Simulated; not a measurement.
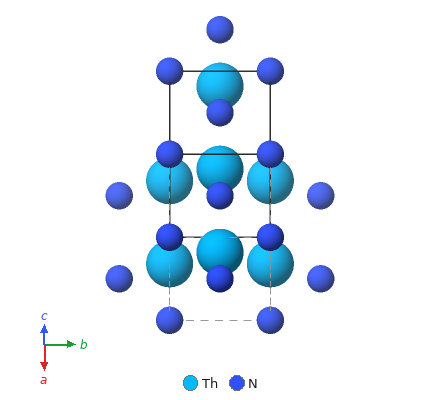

ThN (P4/nmm, No. 129): the end point of a relaxation at fixed volume with the program, DFT PBEsol, scalar-relativistic, plane waves, PAW; the starting structure was generated, so it need not be a known form of this composition.

```yaml
crystal:
  lattice:
    - [4.14412, 0.00000, 0.00000]
    - [0.00000, 4.14412, 0.00000]
    - [0.00000, 0.00000, 6.03470]
  atoms:
    - { symbol: Th, position: [0.50000, 0.00000, 0.18065] }
    - { symbol: Th, position: [0.00000, 0.50000, 0.81935] }
    - { symbol: N, position: [0.00000, 0.00000, 0.00000] }
    - { symbol: N, position: [0.50000, 0.50000, 0.00000] }
```

**What will a dark-field STEM-like image along [101] show? Simulation: incoherent imaging, intensity Z^1.7 per atom, probe width 0.73 Å, thin sample.**

The columns repeat on a rectangular net of 3.42 × 4.14 Å (plane group p2mg). The brightest columns hold 1 Th per repeat. The N columns make no clear peak of their own: they are too faint or too near a brighter column. The shortest distance between visible columns is 2.13 Å in projection (between Th columns). Along the beam the structure repeats every 7.32 Å (by the cell; the image doesn't show it).

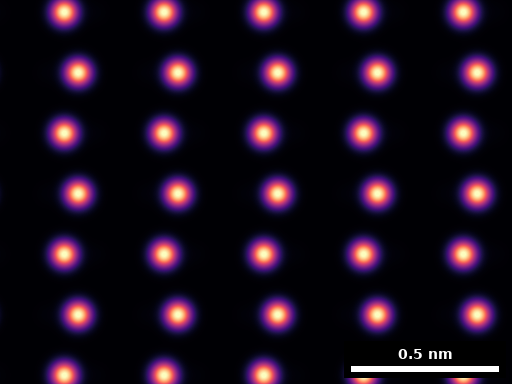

The simulated image.

Time and hardware: a run of the PBEsol fixed-volume relaxation behind this (4 atoms in its input) took 19 s of wall time on 4 threads of Arm Neoverse V1. Launch command: `dft run input.yaml --threads 4 --pin off --max-ram 4096MiB --backend cpu --events-out ev --progress --plain --runs-dir out`. The host was shared with other jobs. The program was a development build.
